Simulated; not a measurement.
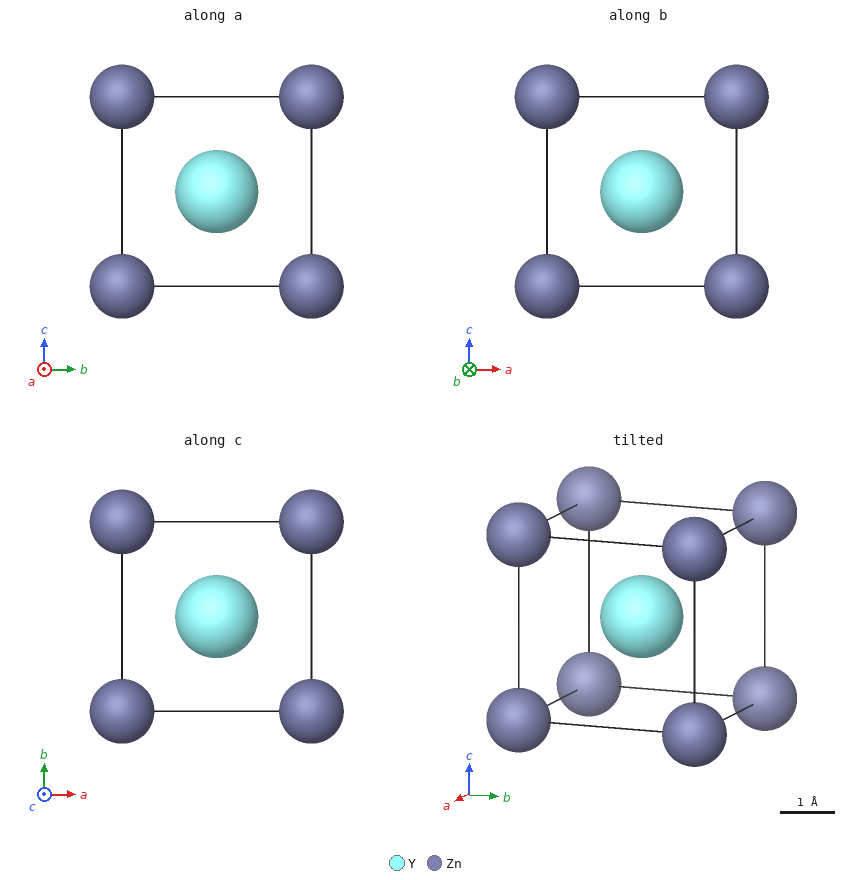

The figure gives a spheres-only picture of the atoms, viewed along the a axis, along the b axis, along the c axis and slightly off an axis. Lines trace the edges of the conventional unit cell.

Lattice parameters: a = 3.5649 Å, b = 3.5649 Å, c = 3.5649 Å, α = 90.000°, β = 90.000°, γ = 90.000°.

Record the structure as a CIF in P1 with every atom of the cell.

Answer.
```cif
data_structure
_symmetry_space_group_name_H-M 'P 1'
_symmetry_Int_Tables_number 1
_cell_length_a 3.5649
_cell_length_b 3.5649
_cell_length_c 3.5649
_cell_angle_alpha 90.000
_cell_angle_beta 90.000
_cell_angle_gamma 90.000
_cell_volume 45.30
loop_
_atom_site_label
_atom_site_type_symbol
_atom_site_fract_x
_atom_site_fract_y
_atom_site_fract_z
_atom_site_occupancy
Y1 Y 0.5000 0.5000 0.5000 1
Zn1 Zn 0.0000 0.0000 0.0000 1
```

The initial geometry was a generated cell, made by putting these elements into a known structure type (the compound may or may not exist in this form). The geometry is the end of a relaxation with the program, DFT, PAW plane waves, r2SCAN.

Timing: the run behind this (2 atoms in its input) took 24 s of wall time on 2 threads of Arm Neoverse V1, with a peak memory of 0.46 GiB. Command: `dft run input.yaml --threads 2 --pin off --max-ram 3584MiB --backend cpu --events-out ev --progress --plain --runs-dir out`. The host was shared with other jobs. The program was a development build.
